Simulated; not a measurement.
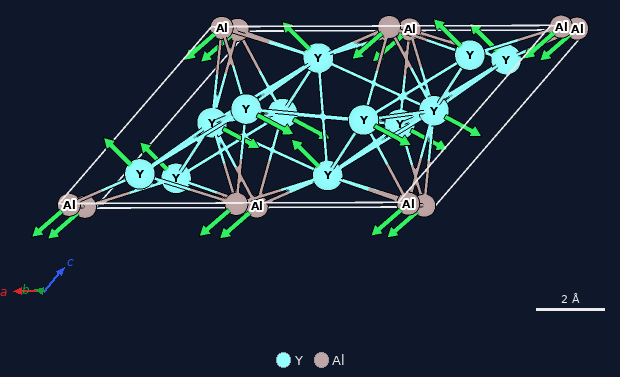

The lowest optical mode of a crystal of Y2Al (a generated structure), space group C2/m (No. 12), at the zone centre. The green arrows are the displacements of the atoms (eigenvector over the root of the mass), of arbitrary overall length and sign. A ball-and-stick model of the conventional cell (2 times the calculation's cell), seen from a free direction. Lengths and directions refer to the drawn axes.

The calculation used an electronic-structure code, DFT PBE, scalar-relativistic, plane waves, PAW.

Input
```yaml
crystal:
  lattice:
    - [5.0721437439, -3.1809343352, 0.2211634656]
    - [5.0721437439, 3.1809343352, 0.2211634656]
    - [-4.7960596389, 0.0, 5.0022268862]
  atoms:
    - { symbol: "Y", position: [0.6873789168, 0.6873789168, 0.531925426] }
    - { symbol: "Y", position: [0.1636965647, 0.1636965647, 0.8331223333] }
    - { symbol: "Y", position: [0.8363034353, 0.8363034353, 0.1668776667] }
    - { symbol: "Y", position: [0.3126210832, 0.3126210832, 0.468074574] }
    - { symbol: Al, position: [0.2803211794, 0.7196788206, 0.0] }
    - { symbol: Al, position: [0.7196788206, 0.2803211794, 0.0] }
basis:
  ecutwfc: 420
kpoints:
  mp_grid: { grid: [8, 8, 8] }
hamiltonian:
  xc: pbe
scf:
  occupations: { method: fermi_dirac, width: 0.15 }
output:
  eigenvalues: true
phonons:
  method: dfpt
  eigenvectors: true
  qmesh: [2, 2, 1]
  temperatures: { t_max: 1000, t_step: 100 }
  qpath:
    path:
      - [[0.0, 0.0, 0.0], [-0.42387133, 0.42387133, 0.0]]
      - [[-0.57612867, -0.42387133, 0.0], [-0.5, -0.5, 0.0], [0.0, 0.0, 0.0], [-0.5, -0.5, 0.5], [-0.74426345, -0.25573655, 0.5]]
      - [[-0.25573655, 0.25573655, 0.5], [0.0, 0.0, 0.5], [0.0, 0.0, 0.0]]
      - [[-0.5, 0.0, 0.5], [0.0, 0.0, 0.0], [-0.5, 0.0, 0.0]]
    npoints: 8
```

Command:
```bash
dft run input.yaml --threads 4 --pin off --max-ram 8192MiB --backend cpu --events-out ev --progress --plain --runs-dir out
```

The frequencies depend somewhat on the k-mesh and the smearing.

Q: Is the structure stable against all modes at this point?

A: Yes: this softest mode has a real frequency, and so have all others here. That speaks for this wave vector alone: the rest of the zone isn't judged here. This is the B_u mode at 62 cm⁻¹, the lowest optical level, infrared-active by symmetry. The kinetic energy is shared as Y 87 %, Al 13 %. In this calculation the crystal has no gap, so free carriers would screen its infrared response.

Timing: the PBE phonon run behind this took 15 min of wall time on 4 threads of Arm Neoverse V2, with a peak memory of 3.4 GiB. The host was shared, so the time is rough. The program was a development build.
